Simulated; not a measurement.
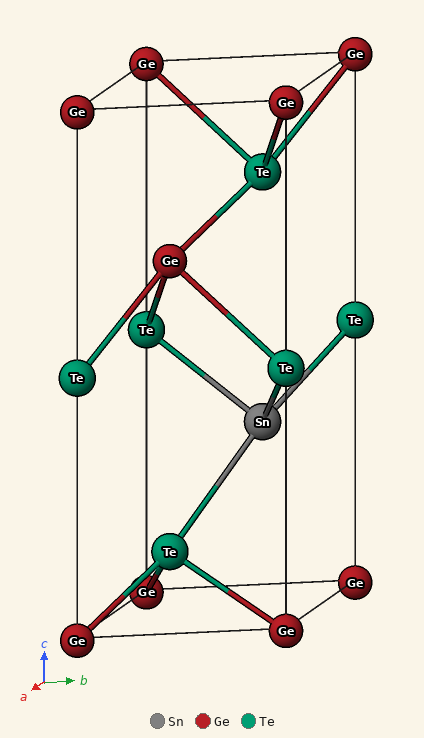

Drawn in the ball-and-stick manner and seen slightly off an axis. The parallelepiped is the conventional unit cell. Cell: a = 4.32 Å, b = 4.32 Å, c = 11.05 Å, α = 90.00°, β = 90.00°, γ = 120.00°.

The structure comes from a structure type filled with these elements by a generator (whether the compound takes this form wasn't checked). Earlier steps of the study, as a rule a relaxation of our own, may have changed the cell and positions, so they can lie some per cent off the listed ones. It was the input of a calculation with the program.

Give a description of the structure.

Chemical formula SnGe₂Te₃. Its lattice is primitive hexagonal, its space group P3m1 (No. 156). Cell content: 1 Sn, 2 Ge, 3 Te, that is 1 formula unit. The coordination shell of Sn holds six Te in a distorted octahedral arrangement at about 3.0 to 3.4 Å. The Ge atoms are each bonded to six Te in a distorted octahedral arrangement at about 2.9 to 3.2 Å. Te takes three kinds of site: 1a with three Sn and three Ge in a distorted octahedral arrangement (about 3.0 Å to Sn, 3.2 Å to Ge); 1c with three Sn and three Ge in a distorted octahedral arrangement (about 3.4 Å to Sn, 2.9 Å to Ge); 1b with six Ge in a distorted octahedral arrangement at about 2.9 to 3.2 Å. The bonds build a three-dimensional framework.

The calculation: unnamed code, DFT PBE, scalar-relativistic, plane waves, PAW, with plane waves to 420 eV, a 12×12×4 grid in reciprocal space, Gaussian smearing of 0.02 eV, no spin polarisation.

What is the electronic character?

A semiconductor at this level, with a gap of 0.52 eV, indirect.

List the Bader charges.

Sn +0.61 e; Ge +0.41 e; Te -0.54 to -0.41 e.

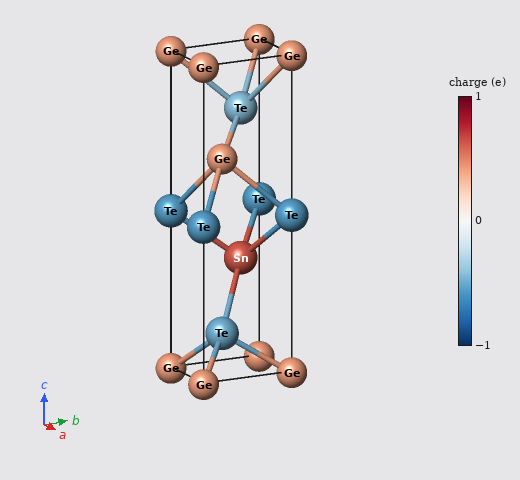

The atoms coloured by those charges. The run's cell of 6 atoms is drawn.

Has the structure come to rest?

Yes. The largest force is 0.01 eV/Å. The pressure is 0.0 GPa, close to zero.

The PBE single point behind this (6 atoms in its input) needed 98 s of wall time on 4 threads of Arm Neoverse V2, with a peak memory of 1.5 GiB. Launch command: `dft run input.yaml --threads 4 --pin off --max-ram 8192MiB --backend cpu --events-out ev --progress --plain --runs-dir out`. The host was shared, so the time is rough. The program was a development build.
